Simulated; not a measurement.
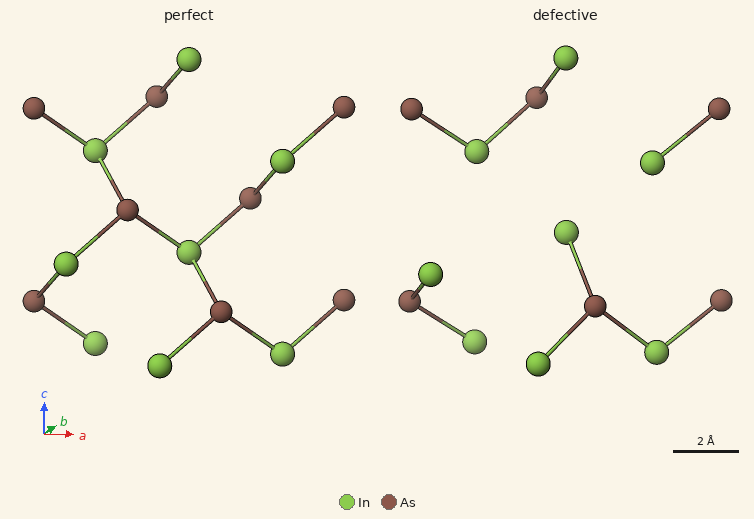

Left: perfect InAs. Right: the same region with a pair of point defects, after relaxing the atoms in a supercell of 64 sites. Style: ball-and-stick. Shown: the atoms within 6.0 Å of one point, in a slice 4.2 Å thick across the line of sight, slightly off an axis.

The calculation used DFT, PBEsol, PAW, plane waves. Settings: plane-wave cutoff 420 eV; k-point mesh 1 × 1 × 1; mesh shifted by (0.25, 0.25, 0.25); collinear spin. Fermi-Dirac smearing of 0.01 eV. A uniform background neutralises the charged cell. The axes drawn are those of the host's conventional cell.

What kind of defect was made?

Two arsenic atoms are taken out (a divacancy), the two sites 4.3 Å apart.

The charge state of the cell is +1.

What does the relaxation do around it?

One site: around the empty As site the host had 4 In at 2.64 Å; after relaxation the nearest atoms are 3 In at 2.18 to 2.32 Å. The other site: around the empty As site the host had 4 In at 2.64 Å; after relaxation the nearest atoms are 3 In at 2.34 to 2.48 Å. Of the host's atoms, an indium atom moves furthest from its site, by 0.63 Å. The cell's net moment is 0.99 μB.

Limits of the set-up: the cell is charged, on a uniform background, and energies carry no finite-size correction.

Time and hardware: the PBEsol relaxation behind this (62 atoms in its input) took 38 s of wall time on one NVIDIA GB300 GPU, with 8 threads of Arm Neoverse V2. The command was `dft run in.yaml --threads 8 --pin off --max-ram 118750MiB --runs-dir r --events-out ev --progress --plain --backend cuda --devices 0,`. The machine was shared, so the time is rough. The program was a development build.
